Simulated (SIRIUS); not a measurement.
System: Al, space group P-3m1 (No. 164).

Structure:
```xyz
5
Lattice="2.8712 0.0000 0.0000 -1.4356 2.4865 0.0000 0.0000 0.0000 11.6014" Properties=species:S:1:pos:R:3 pbc="T T T"
Al    1.4356    0.8288    9.2966
Al    0.0000    0.0000    0.0000
Al    0.0000    1.6577    2.3047
Al    1.4356    0.8288    4.6275
Al    0.0000    1.6577    6.9738
```

Calculation (SIRIUS 7.10.0): plane-wave DFT, no spin polarisation; energies at scaled volumes of the given cell, shape and fractions fixed, counted from the fit's minimum, third-order Birch-Murnaghan fit. Level: PBE.

- k mesh: 11×11×3
- occupations: Fermi–Dirac
- smearing width: 0.05 eV
- potentials: dojo sr pbe 0.4.1 standard
- wave cutoff: 557.3 eV
- density cutoff: 2229 eV

Predict the energy and pressure against volume. The volume takes the values 15.57, 15.90, 16.23, 16.57, 16.90, 17.23, 17.56 Å³/atom.

A third-order Birch–Murnaghan fit gives V0 = 16.51 Å³/atom, B0 = 77.6 GPa and B′ = 4.7. The energy is 14.50 meV/atom at volume 15.57 Å³/atom and 14.30 meV/atom at 17.56 Å³/atom; the lowest computed point is at volume 16.57 Å³/atom (0.04 meV/atom). The pressure falls from 5.21 GPa at volume 15.57 Å³/atom to −4.13 GPa at 17.56 Å³/atom, and changes sign near 16.51 Å³/atom.

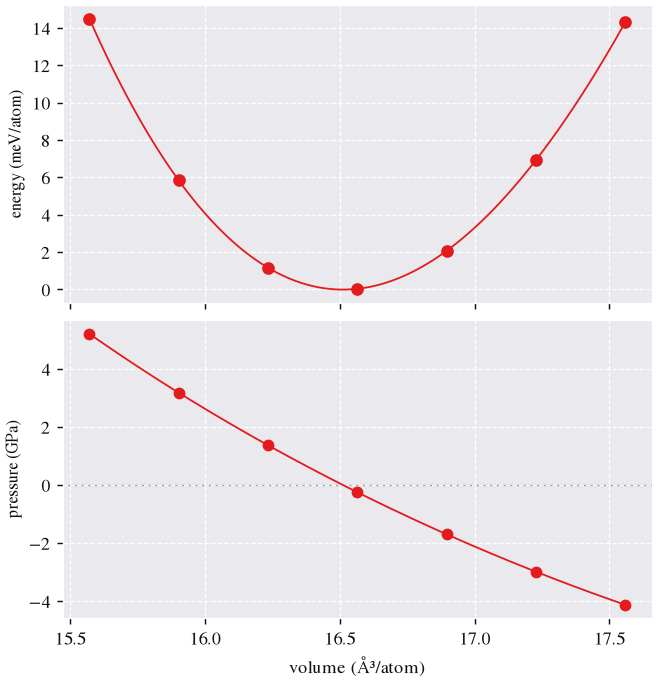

Keep in mind: the atomic fractions, and in a volume scan the shape, are frozen while scaling, which makes layered, chain and framework solids too stiff.

Timing: the PBE equation of state behind this (5 atoms in its input) needed 23 min of wall time on one thread of Arm Neoverse V2. The host was shared with other jobs, which can slow a run.
